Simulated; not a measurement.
System: InGa15N16.

Input

```
crystal:
  lattice:
    - [6.4086320545, -2.9e-09, 0.0]
    - [-3.2043160298, -5.5500381613, 0.0]
    - [0.0, 0.0, -10.4408965609]
  atoms:
    - { symbol: In, position: [0.8333333333, 0.1666666667, 0.4986999385] }
    - { symbol: Ga, position: [0.8333333333, 0.1666666667, 0.0005297557] }
    - { symbol: Ga, position: [0.3342402843, 0.1684805686, 0.5012484656] }
    - { symbol: Ga, position: [0.3325602909, 0.1651205818, 0.0001820941] }
    - { symbol: Ga, position: [0.8315194314, 0.6657597157, 0.5012484656] }
    - { symbol: Ga, position: [0.8348794182, 0.6674397091, 0.0001820941] }
    - { symbol: Ga, position: [0.3342402843, 0.6657597157, 0.5012484656] }
    - { symbol: Ga, position: [0.3325602909, 0.6674397091, 0.0001820941] }
    - { symbol: Ga, position: [0.1700005935, 0.3350002967, 0.2465954298] }
    - { symbol: Ga, position: [0.1696469327, 0.3348234664, 0.753637877] }
    - { symbol: Ga, position: [0.6649997033, 0.3350002967, 0.2465954298] }
    - { symbol: Ga, position: [0.6651765336, 0.3348234664, 0.753637877] }
    - { symbol: Ga, position: [0.1666666667, 0.8333333333, 0.251481119] }
    - { symbol: Ga, position: [0.1666666667, 0.8333333333, 0.750043755] }
    - { symbol: Ga, position: [0.6649997033, 0.8299994065, 0.2465954298] }
    - { symbol: Ga, position: [0.6651765336, 0.8303530673, 0.753637877] }
    - { symbol: "N", position: [0.8333333333, 0.1666666667, 0.2961706349] }
    - { symbol: "N", position: [0.8333333333, 0.1666666667, 0.8117713693] }
    - { symbol: "N", position: [0.3337223722, 0.1674447444, 0.3123203457] }
    - { symbol: "N", position: [0.3322070161, 0.1644140322, 0.8136849958] }
    - { symbol: "N", position: [0.8325552556, 0.6662776278, 0.3123203457] }
    - { symbol: "N", position: [0.8355859678, 0.6677929839, 0.8136849958] }
    - { symbol: "N", position: [0.3337223722, 0.6662776278, 0.3123203457] }
    - { symbol: "N", position: [0.3322070161, 0.6677929839, 0.8136849958] }
    - { symbol: "N", position: [0.1683504561, 0.3341752281, 0.0596987733] }
    - { symbol: "N", position: [0.1863939515, 0.3431969757, 0.568019182] }
    - { symbol: "N", position: [0.6658247719, 0.3341752281, 0.0596987733] }
    - { symbol: "N", position: [0.6568030243, 0.3431969757, 0.568019182] }
    - { symbol: "N", position: [0.1666666667, 0.8333333333, 0.0636788132] }
    - { symbol: "N", position: [0.1666666667, 0.8333333333, 0.561463124] }
    - { symbol: "N", position: [0.6658247719, 0.8316495439, 0.0596987733] }
    - { symbol: "N", position: [0.6568030243, 0.8136060485, 0.568019182] }
basis:
  ecutwfc: 420
kpoints:
  mp_grid: { grid: [6, 6, 4] }
hamiltonian:
  xc: pbesol
scf:
  occupations: { method: gaussian, width: 0.02 }
output:
  forces: true
  stress: true
  eigenvalues: true
  write_density: true
  write_potential: true
  elf: true
  volumetric_format: npy
relax:
  adjacent_minimum: "off"
  f_tol: 0.005
  max_steps: 80
  cell: { stress_tol: 0.05 }
```

Launched as:

```sh
dft run input.yaml --threads 8 --pin off --max-ram 22528MiB --backend cpu --events-out ev --progress --plain --runs-dir out
```

Below, planes, directions and counts refer to the conventional cell (a = 6.41 Å, b = 6.41 Å, c = 10.44 Å, α = 90.00°, β = 90.00°, γ = 120.00°).

The fields are those of the relaxed geometry.

Space group P3m1; a generated structure, not necessarily the stable one.

Method: DFT PBEsol, scalar-relativistic, plane waves, PAW.

### What will maps of the valence pseudo-density and electron localisation function show?

Ga–N (1.95 Å): ρ at the midpoint is about 0.75 e/Å³; the ELF peaks at about 0.85 in the valence shell of N, 0.7 Å from its nucleus, and is about 0.50 at the midpoint.
In–N (2.12 Å): ρ at the midpoint is about 0.64 e/Å³; the ELF peaks at about 0.85 in the valence shell of N, 0.6 Å from its nucleus, and is about 0.25 at the midpoint; no shared electron pair shows on this line.
Ga–N (1.97 Å): ρ at the midpoint is about 0.73 e/Å³; the ELF peaks at about 0.85 in the valence shell of N, 0.7 Å from its nucleus, and is about 0.50 at the midpoint.

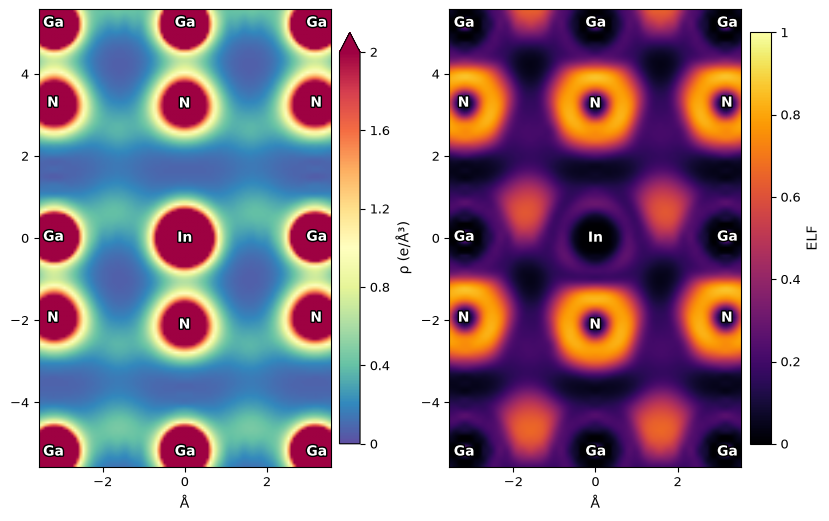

Computed valence pseudo-density and electron localisation function on the (010) plane of the conventional cell, in this order. Atoms just off the plane (Ga, 0.9 Å away and N, 0.9 Å away) can leave unmarked features too.

The density is the valence pseudo-density of a PAW calculation; it isn't the true density close to the nuclei.

Timing: a run of the PBEsol cell relaxation behind this (32 atoms in its input) took 63 s of wall time on 8 threads of Intel Xeon 6975P-C (Granite Rapids), with a peak memory of 3.2 GiB. The host was shared, and the program was a development build.
